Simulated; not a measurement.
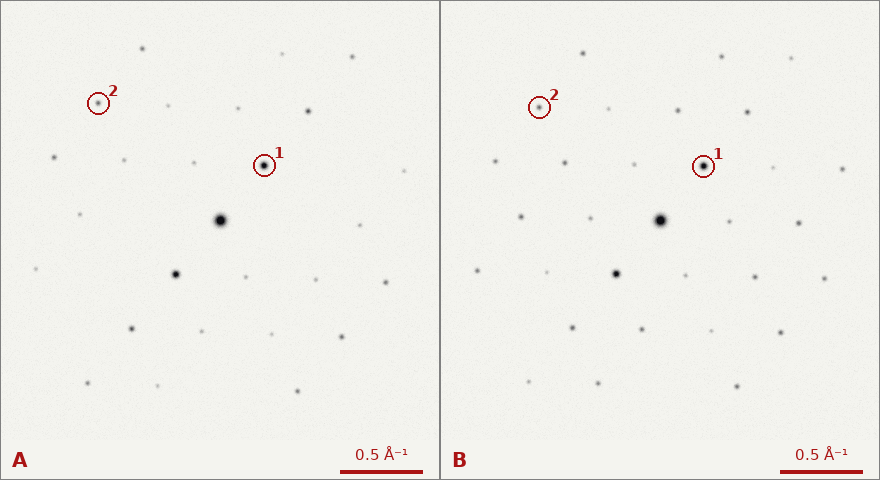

Kinematic electron diffraction patterns (120 kV, B = 0.5 Å², same scale) along [011] of the run's own cell, for the start and the end of one relaxation of VP2 with the program, DFT PBE, scalar-relativistic, plane waves, PAW. k mesh 12×12×8. The start is a generated model structure, and the relaxation ends in the nearest stationary point of its symmetry, not necessarily the ground state. Spot 1 is -1 1 -1 and spot 2 is -2 -1 1 in both.

Start structure:

```yaml
crystal:
  lattice:
    - [3.07622, 0.00000, 0.00000]
    - [-1.53811, 2.66409, 0.00000]
    - [0.00000, 0.00000, 4.96259]
  atoms:
    - { symbol: V, position: [0.00000, 0.00000, 0.00000] }
    - { symbol: P, position: [0.33333, 0.66667, 0.25200] }
    - { symbol: P, position: [0.66667, 0.33333, 0.74800] }
```

Q: Which pattern belongs to the start structure, and which to the relaxed one?

A: B is the start: its cell gives d(1) = 2.347 Å, d(2) = 0.987 Å and an angle of 86.0°. A is the relaxed structure, with d(1) = 2.327 Å (-0.9 %), d(2) = 0.966 Å (-2.1 %) and 85.2°.

Q: Name reflections whose intensity changes strongly on relaxation.

A: 0 1 -1 fades out of sight; 0 2 -2 goes from 8.9 to 1 % of the strongest spot.

Q: Summarise the relaxation behind the change.

A: The volume changed by +0.1 % to 13.57 Å³ an atom; with the mean shift removed, the atoms moved by up to 0.34 Å relative to the cell (P most); the space group stayed P-3m1 (No. 164); the free energy fell by 620 meV an atom. Relaxed cell: a = 3.002 Å, b = 3.002 Å, c = 5.215 Å, α = 90.00°, β = 90.00°, γ = 120.00°.

Timing: the PBE cell relaxation behind this (3 atoms in its input) took 70 s of wall time on 2 threads of Arm Neoverse V1, with a peak memory of 0.45 GiB. Launch command: `dft run input.yaml --threads 2 --pin off --max-ram 2662MiB --backend cpu --events-out ev --progress --plain --runs-dir out`. The host was shared, and the program was a development build.
